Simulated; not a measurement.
SiC2N4

Input file:

```
crystal:
  lattice:
    - [6.9243867509, 0.0, -0.0034301288]
    - [0.0, 2.5819964074, 0.0]
    - [-3.4652322807, 0.0, 5.8611085474]
  atoms:
    - { symbol: C, position: [0.568830838, 0.5, 0.8090060461] }
    - { symbol: Si, position: [0.8270086575, 0.0, 0.2205542618] }
    - { symbol: Si, position: [0.7717429033, 0.0, 0.6082496864] }
    - { symbol: C, position: [0.2401532435, 0.5, 0.4085747552] }
    - { symbol: C, position: [0.1952263378, 0.5, 0.7773713148] }
    - { symbol: C, position: [0.4002337689, 0.0, 0.1763457396] }
    - { symbol: "N", position: [0.3306092168, 0.5, 0.6574117223] }
    - { symbol: "N", position: [0.6461438244, 0.0, 0.3205703215] }
    - { symbol: "N", position: [0.6998753317, 0.5, 0.7047839236] }
    - { symbol: "N", position: [0.6253936243, 0.0, 0.9436279593] }
    - { symbol: "N", position: [0.0573456452, 0.0, 0.7048499915] }
    - { symbol: "N", position: [1.0008561596, 0.5, 0.29331609] }
    - { symbol: "N", position: [0.3188895137, 0.0, 0.3440080524] }
    - { symbol: "N", position: [0.3176909348, 0.5, 0.0313301356] }
kpoints:
  mp_grid: { grid: [4, 6, 4] }
  band_path:
    path:
      - [0.0, 0.0, 0.0]
      - [0.0, -0.5, 0.0]
      - [0.5, -0.5, -0.5]
      - [0.5, 0.0, -0.5]
      - [0.0, 0.0, -0.5]
      - [0.0, -0.5, -0.5]
      - [-0.5, -0.5, 0.0]
      - [-0.5, 0.0, 0.0]
      - [0.0, -0.125, 0.0]
    npoints: 1
hamiltonian:
  xc: hse06
scf:
  occupations: { method: fixed }
  n_extra_bands: 7
output:
  forces: true
  stress: true
  eigenvalues: true
  write_density: true
  write_potential: true
  elf: true
  volumetric_format: npy
```

Below, planes, directions and counts refer to the conventional cell (a = 6.80 Å, b = 2.58 Å, c = 6.81 Å, α = 90.00°, β = 118.84°, γ = 90.00°).

Space group Pm; a structure from a database of computed crystals, not necessarily the ambient phase; started from the beta-nitride host prototype, which need not be the ambient phase; not relaxed (largest force 0.4 eV/Å); computed pressure about −4 GPa in this cell.

These are results of DFT, HSE06, plane waves, PAW, not measurements.

The density is the valence pseudo-density of a PAW calculation; it isn't the true density close to the nuclei.

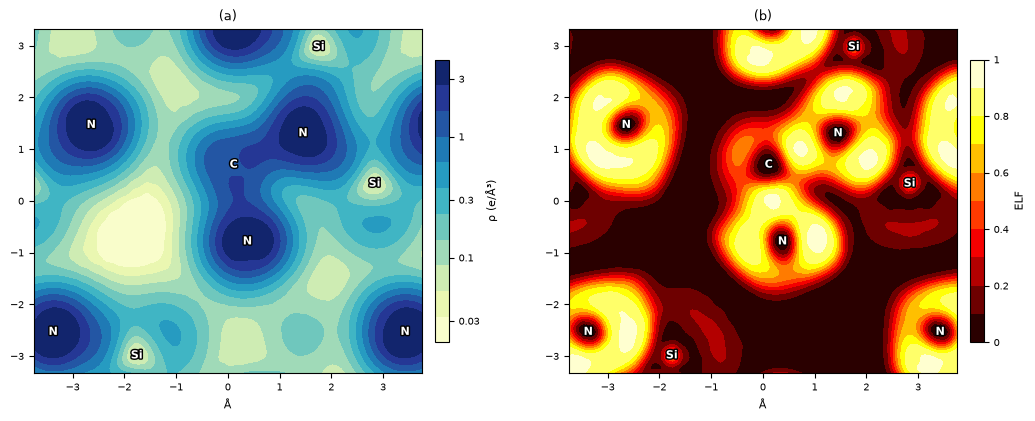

Figure 1. (a) valence electron density; (b) electron localisation function on the (010) plane of the conventional cell.

Q: Describe what can be read from this map.

A: The section cuts through Si, C and N sites. C–N (1.47 Å): the density is about 1.9 e/Å³ at the midpoint; the ELF peaks at about 0.90 between the atoms (localised, covalent bonding). C–N (1.51 Å): ρ is about 1.8 e/Å³ halfway; the ELF peaks at about 0.90 between the atoms: localised, covalent bonding. Si–N (1.68 Å): ρ at the midpoint is about 1.2 e/Å³; the ELF peaks at about 0.90 between the atoms (a shared but strongly polarised pair). Between the atoms the lowest density in this plane is 0.01 e/Å³. The ELF also peaks beside N, away from the bonds: lone-pair regions.

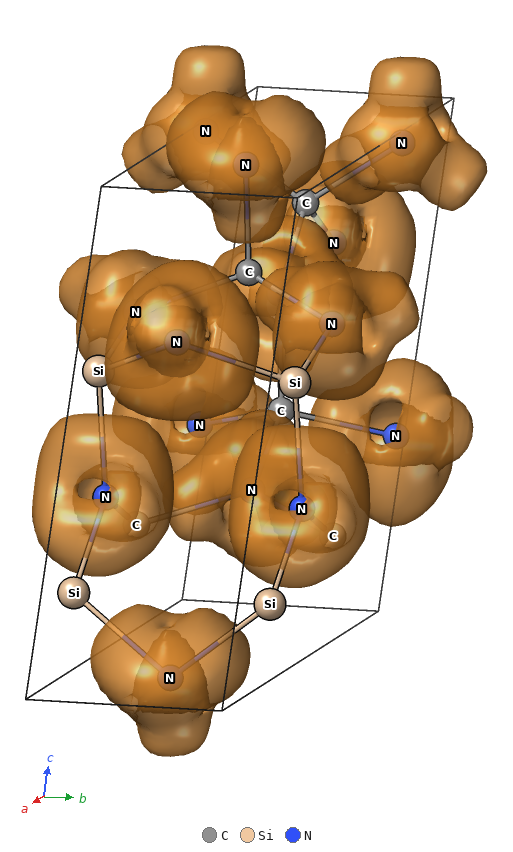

Figure 2. Isosurface of the electron localisation function at 0.7 (orange), seen slightly off an axis. Core shells and regions of very low density are left out. Sticks mark near contacts.

Q: Where are the electrons localised?

A: The ELF exceeds this value in eight regions on N in which the atom's valence shell and bonds are merged, counted in one cell of 14 atoms. Any copies at cell faces, edges or corners count once.


C–N (1.41 Å): the ELF peaks at about 0.90 between the atoms (a covalent bond). Si–N (1.64 Å): the ELF peaks at about 0.90 between the atoms; a shared but strongly polarised pair.

Q: Metal or insulator at this level of theory?

A: It is gapped, with a Kohn–Sham gap of 4.0 eV on the k-point mesh (the band edges may lie off the mesh, which would make the gap smaller).

The HSE06 single point behind this (14 atoms in its input) took 93 s of wall time on one NVIDIA H100 GPU, with 2 threads of AMD EPYC 7R13 (Zen 3). The machine was shared with other jobs. The program was a development build.
